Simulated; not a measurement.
**Ge: geometry relaxation (part 1 of 2)**

System: Ge (I4₁/amd, 2 atoms in the cell).
Method: DFT PBE, scalar-relativistic, plane waves, PAW, no spin polarisation.

The structure was made by a generator, so it may or may not be a known phase. Figures and captions count atoms from 1; the log counts them from 0 in places.

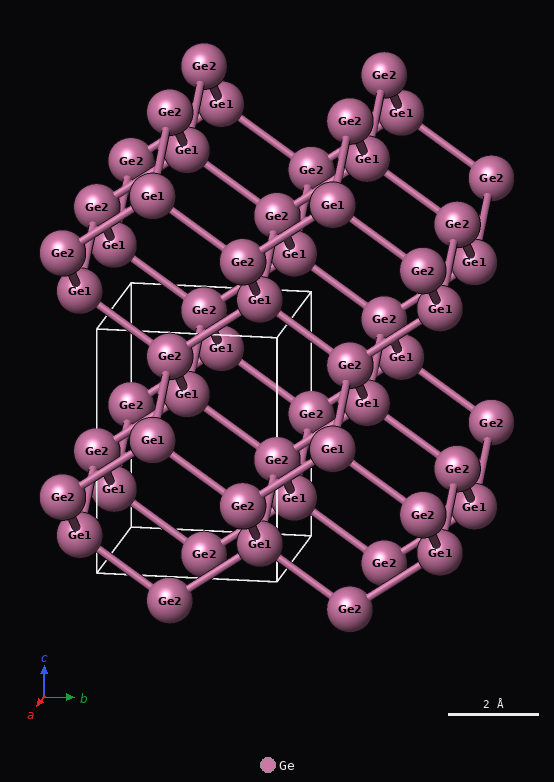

**Figure 1.** The structure as given in the input (ball-and-stick view of the cell 2 times as large as that of the calculation, set on its symmetry axes, repeated 2 × 2 × 2, seen slightly off an axis; atoms are numbered from 1 in the order of the input). Near neighbours in the crystal (not all of them lie inside the picture): Ge has 4 Ge at 2.50 Å.

### The input
```yaml
crystal:
  lattice:
    - [-2.0560237478, 2.0560237478, 2.831002614]
    - [2.0560237478, -2.0560237478, 2.831002614]
    - [2.0560237478, 2.0560237478, -2.831002614]
  atoms:
    - { symbol: Ge, position: [0.25, 0.75, 0.5] }
    - { symbol: Ge, position: [0.5, 0.5, 0.0] }
basis:
  ecutwfc: 420
kpoints:
  mp_grid: { grid: [12, 12, 12] }
hamiltonian:
  xc: pbe
scf:
  occupations: { method: gaussian, width: 0.01 }
output:
  forces: true
  stress: true
  eigenvalues: true
  write_density: true
  write_potential: true
  elf: true
  volumetric_format: npy
relax:
  adjacent_minimum: "off"
  f_tol: 0.01
  max_steps: 80
  cell: { stress_tol: 0.05 }
```

Command:
```bash
dft run input.yaml --threads 1 --pin off --max-ram 2560MiB --backend cpu --events-out ev --progress --plain --runs-dir out
```

### What the program printed
```
Engine: dft, aarch64-unknown-linux-gnu
Pseudopotentials: kind: paw
Pseudopotential: Ge, paw, valence charge 14, recommended cutoff 420 eV (normal), Ge.paw
Functional definition: PBE
  parameter kappa = 0.804
  parameter beta = 0.06672455060314922
  exchange = pbe_x(kappa = kappa, mu = beta*pi^2/3)
  correlation = pbe_c(beta = beta)
Crystal: 2 atoms, lattice volume = 47.869 Å³
Basis set: ecut = 420 eV, 925 PW (Γ), exchange–correlation on 60×60×60 points (8 copies of the dense FFT grid, shifted against one another)
Bands: 18, of which v1, the nominal top of the filled ones, is band 14 counted from 1 (13 counted from 0)
Symmetry: 16 space group operations
Space group: I41/amd (ITA 141), of the structure as read, at distance tolerance 3.6e-5 Å
k-points: 163 of 1728
Non-local potential: Ge, projectors of the file, l = 0: 2, l = 1: 2, l = 2: 3, l = 3: 1
PAW form: soft (Blöchl's): semilocal exchange-correlation on the pseudo side does not see the compensation charge
PAW one-centre angular grid: Ge, 590 points (default); XC on 64 Gauss nodes
Initial density: superposition of atomic densities (neutral atoms: chi_scale 0, normalization atom), corrected by the library's trained network
Initial wavefunctions: pseudopotential atomic-orbital guess
Functional: x = pbe(κ = 0.804, μ = 0.2195149727645171), c = pbe(β = 0.06672455060314922)
SCF iter   1: F=—  HF=-8589.962457 eV  |F-HF|=—  |Δ(HF+E_count)|=         —  Δρ=1.59e-3  dr2=1.52e-3  ethr=1.77e-3  ⟨swp⟩=6.0  Hψ=13721  notcnv=0
preconditioner: auto → none  [insulator: Δε(μ)=0.071 eV  Ē_g=23.215 eV  σ=0.010 eV  W_gap=1.00  n_scr=14 (ndim 8)  ℏωp=28.4 eV  f_vac=0.095  D(μ)=0.00/eV (n_scr^D=0)  ε∞_Penn≈2.5]
SCF iter   2: F=—  HF=-8589.962304 eV  |F-HF|=—  |Δ(HF+E_count)|=   1.52e-4  Δρ=8.00e-4  dr2=2.58e-4  ethr=5.42e-6  ⟨swp⟩=2.0  Hψ=6850  notcnv=0
SCF iter   3: F=—  HF=-8589.962409 eV  |F-HF|=—  |Δ(HF+E_count)|=   1.05e-4  Δρ=2.58e-4  dr2=2.64e-5  ethr=9.22e-7  ⟨swp⟩=2.0  Hψ=5868  notcnv=0
SCF iter   4: F=—  HF=-8589.962407 eV  |F-HF|=—  |Δ(HF+E_count)|=   1.82e-6  Δρ=8.58e-5  dr2=2.90e-6  ethr=9.44e-8  ⟨swp⟩=2.0  Hψ=5160  notcnv=0
SCF iter   5: F=—  HF=-8589.962412 eV  |F-HF|=—  |Δ(HF+E_count)|=   4.43e-6  Δρ=2.13e-5  dr2=1.04e-7  ethr=1.04e-8  ⟨swp⟩=2.0  Hψ=5216  notcnv=0
SCF iter   6: F=-8589.962412 eV  HF=-8589.962412 eV  |F-HF|=9.25e-9  |Δ(HF+E_count)|=   4.97e-8  Δρ=5.21e-6  dr2=6.28e-9  ethr=3.57e-10  ⟨swp⟩=8.0  Hψ=19563  notcnv=0
SCF 1 converged in 6 iterations: F = -8589.962412 eV  dr2 = 6.28e-9
  greatest PAW one-centre occupation: 0.998 electrons in one spin orbital (limit 2), on the Ge atom at site 1 (counted from 0), in its partial waves of l = 2
relax step   1: F+E_penalty+E_count = -8589.96241152 eV  Δ(F+E_penalty+E_count) = +0.000e0 eV  max|allowed force component| = 3.469e-17 eV/Å  Δτ_max = 0.0000 Å  P = -0.099 GPa  Ω = 47.869 Å³  (6 SCF iters, dr2 threshold 1.00e-7 eV, accepted)
Crystal: 2 atoms, lattice volume = 47.827 Å³
Basis set: ecut = 420 eV, 941 PW (Γ), exchange–correlation on 60×60×60 points (8 copies of the dense FFT grid, shifted against one another)
Initial density: handed on by an earlier stage of this run
Initial wavefunctions: those handed on with the density
iter 1 solved again at ethr=7.92e-7 eV; its pass at ethr=3.10e-3 eV (dr2=2.22e-4 eV) is discarded
SCF iter   1: F=—  HF=-8589.966896 eV  |F-HF|=—  |Δ(HF+E_count)|=         —  Δρ=1.05e-3  dr2=2.91e-4  ethr=7.92e-7  ⟨swp⟩=2.1  Hψ=19110  notcnv=0
preconditioner: auto → Kerker (q_TF=auto, 2.495 Å⁻¹)  [metal: Δε(μ)=0.014 eV  Ē_g=23.223 eV  σ=0.010 eV  W_gap=0.48  n_scr=14 (ndim 8)  ℏωp=28.4 eV  f_vac=0.080  D(μ)=0.16/eV (n_scr^D=0)]
SCF iter   2: F=—  HF=-8589.966949 eV  |F-HF|=—  |Δ(HF+E_count)|=   5.35e-5  Δρ=6.67e-4  dr2=1.23e-4  ethr=7.92e-7  ⟨swp⟩=1.0  Hψ=2934  notcnv=0
SCF iter   3: F=—  HF=-8589.966994 eV  |F-HF|=—  |Δ(HF+E_count)|=   4.49e-5  Δρ=4.75e-5  dr2=4.49e-7  ethr=4.41e-7  ⟨swp⟩=2.0  Hψ=3381  notcnv=0
SCF iter   4: F=-8589.966996 eV  HF=-8589.966995 eV  |F-HF|=1.04e-7  |Δ(HF+E_count)|=   1.33e-6  Δρ=1.95e-5  dr2=1.36e-7  ethr=7.14e-10  ⟨swp⟩=9.1  Hψ=21005  notcnv=0
SCF 2 converged in 4 iterations: F = -8589.966996 eV  dr2 = 1.36e-7
relax step   2: F+E_penalty+E_count = -8589.96699553 eV  Δ(F+E_penalty+E_count) = -4.584e-3 eV  max|allowed force component| = 3.123e-17 eV/Å  Δτ_max = 0.0000 Å  P = -0.045 GPa  Ω = 47.827 Å³  energy of the carried Pulay correction = +9.949e-6 eV  (4 SCF iters, dr2 threshold 2.00e-7 eV, accepted)
Crystal: 2 atoms, lattice volume = 47.798 Å³
iter 1 solved again at ethr=7.77e-9 eV; its pass at ethr=3.10e-3 eV (dr2=2.18e-6 eV) is discarded
SCF iter   1: F=—  HF=-8589.967025 eV  |F-HF|=—  |Δ(HF+E_count)|=         —  Δρ=7.95e-5  dr2=2.00e-6  ethr=7.77e-9  ⟨swp⟩=3.1  Hψ=17837  notcnv=0
preconditioner: auto → none  [insulator: Δε(μ)=0.022 eV  Ē_g=23.226 eV  σ=0.010 eV  W_gap=0.65  n_scr=14 (ndim 8)  ℏωp=28.4 eV  f_vac=0.081  D(μ)=0.19/eV (n_scr^D=0)  ε∞_Penn≈2.5]
SCF iter   2: F=—  HF=-8589.967025 eV  |F-HF|=—  |Δ(HF+E_count)|=   8.23e-7  Δρ=3.85e-5  dr2=4.26e-7  ethr=7.16e-9  ⟨swp⟩=2.0  Hψ=5217  notcnv=0
SCF iter   3: F=-8589.967025 eV  HF=-8589.967025 eV  |F-HF|=3.32e-8  |Δ(HF+E_count)|=   1.43e-7  Δρ=8.46e-6  dr2=1.79e-8  ethr=1.29e-10  ⟨swp⟩=5.4  Hψ=18142  notcnv=0
SCF 3 converged in 3 iterations: F = -8589.967025 eV  dr2 = 1.79e-8
relax step   3: F+E_penalty+E_count = -8589.96702470 eV  Δ(F+E_penalty+E_count) = -2.917e-5 eV  max|allowed force component| = 6.939e-18 eV/Å  Δτ_max = 0.0000 Å  P = -0.009 GPa  Ω = 47.798 Å³  energy of the carried Pulay correction = +1.429e-5 eV  (3 SCF iters, dr2 threshold 3.60e-8 eV, accepted)
Initial wavefunctions: pseudopotential atomic-orbital guess (no wavefunctions were taken with the density)
iter 1 solved again at ethr=1.91e-7 eV; its pass at ethr=3.10e-3 eV (dr2=5.35e-5 eV) is discarded
SCF iter   1: F=—  HF=-8589.963944 eV  |F-HF|=—  |Δ(HF+E_count)|=         —  Δρ=4.91e-4  dr2=3.21e-6  ethr=1.91e-7  ⟨swp⟩=3.0  Hψ=20835  notcnv=0
preconditioner: auto → none  [insulator: Δε(μ)=0.024 eV  Ē_g=23.227 eV  σ=0.010 eV  W_gap=0.66  n_scr=14 (ndim 8)  ℏωp=28.4 eV  f_vac=0.080  D(μ)=0.18/eV (n_scr^D=0)  ε∞_Penn≈2.5]
SCF iter   2: F=—  HF=-8589.966271 eV  |F-HF|=—  |Δ(HF+E_count)|=   2.33e-3  Δρ=2.46e-4  dr2=6.97e-7  ethr=1.14e-8  ⟨swp⟩=2.0  Hψ=4108  notcnv=0
SCF iter   3: F=—  HF=-8589.966944 eV  |F-HF|=—  |Δ(HF+E_count)|=   6.73e-4  Δρ=7.86e-5  dr2=9.34e-8  ethr=2.49e-9  ⟨swp⟩=2.3  Hψ=4135  notcnv=0
SCF iter   4: F=—  HF=-8589.967020 eV  |F-HF|=—  |Δ(HF+E_count)|=   7.54e-5  Δρ=5.32e-6  dr2=3.04e-9  ethr=3.34e-10  ⟨swp⟩=2.0  Hψ=5217  notcnv=0
SCF iter   5: F=—  HF=-8589.967020 eV  |F-HF|=—  |Δ(HF+E_count)|=   1.53e-7  Δρ=8.75e-7  dr2=2.40e-10  ethr=1.08e-11  ⟨swp⟩=2.0  Hψ=5217  notcnv=0
SCF iter   6: F=-8589.967020 eV  HF=-8589.967020 eV  |F-HF|=1.46e-11  |Δ(HF+E_count)|=   2.40e-9  Δρ=1.20e-7  dr2=1.54e-11  ethr=1.00e-12  ⟨swp⟩=4.0  Hψ=13561  notcnv=0
SCF 4 converged in 6 iterations: F = -8589.967020 eV  dr2 = 1.54e-11
relax step   4: F+E_penalty+E_count = -8589.96701975 eV  Δ(F+E_penalty+E_count) = +4.948e-6 eV  max|allowed force component| = 6.939e-18 eV/Å  Δτ_max = 0.0000 Å  P = -0.008 GPa  Ω = 47.798 Å³  stress off target by 1.00e-2 GPa  SCF on the basis re-selected at this cell (its energy is not comparable with the rows above)  (6 SCF iters)
```

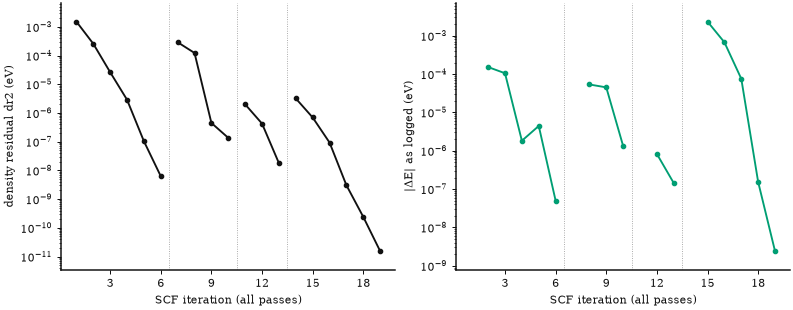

**Figure 2.** Convergence of the self-consistent field: density residual dr2 and size of the energy change against the SCF iteration. The dotted lines part the SCF passes of the relaxation: geometry steps, rejected trials and re-solves on a re-selected basis. The passes take 6, 4, 3 and 6 iterations.

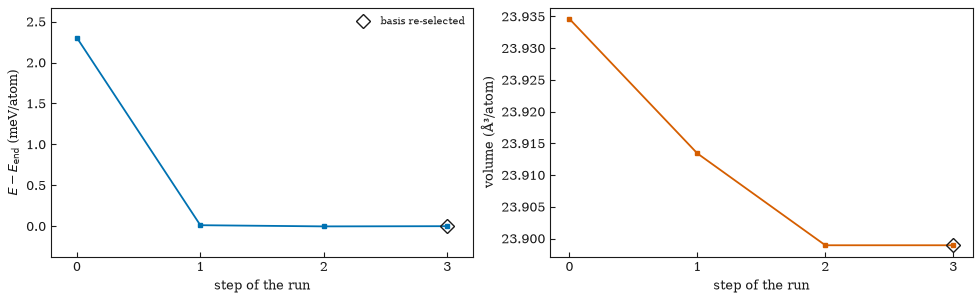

**Figure 3.** Progress of the relaxation, step by step (the first geometry is step 0 here and step 1 in the log).

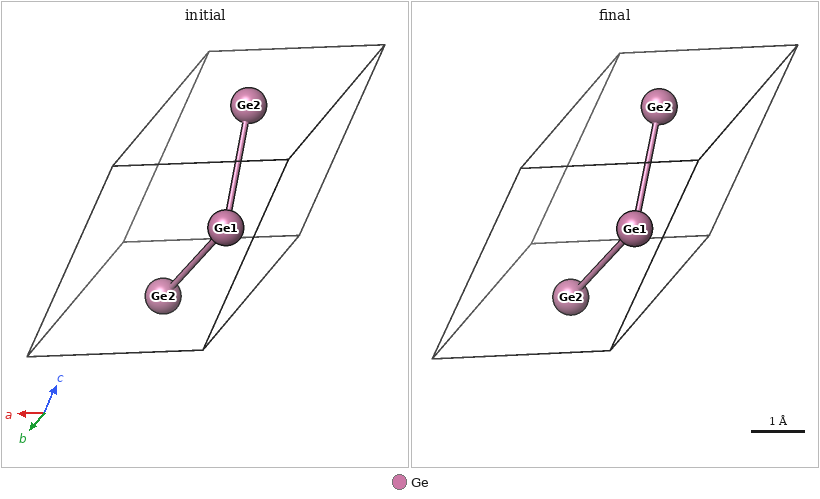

**Figure 4.** Before (left) and after (right) the relaxation, at one scale (ball-and-stick view of the cell of the calculation, seen at an oblique angle). After 2 geometry steps the energy has fallen by 2.3 meV per atom. All forces vanish by symmetry, so only the cell relaxes. Pressure: −0.10 GPa at the start and −0.01 GPa at the end. The atoms keep their places relative to the cell (all moves are under 0.005 Å). The volume changes by −0.1 %, with a = b = c 4.058 → 4.074 Å (+0.4 %), α 119.1° → 120.0°, β 119.1° → 120.0°, γ 91.5° → 90.0°. The space group (tolerance 0.01 Å) goes from I4_1/amd (No. 141) to Fd-3m (No. 227). A last SCF at the same geometry on a re-selected plane-wave basis shifts the energy by +0.0 meV per atom. (Atoms are counted from 1 in the order of the input.)

The PBE cell relaxation behind this (2 atoms in its input) took 31 s (wall time) on one thread of Arm Neoverse V1, with a peak memory of 0.41 GiB. The host was shared with other jobs. The program was a development build.
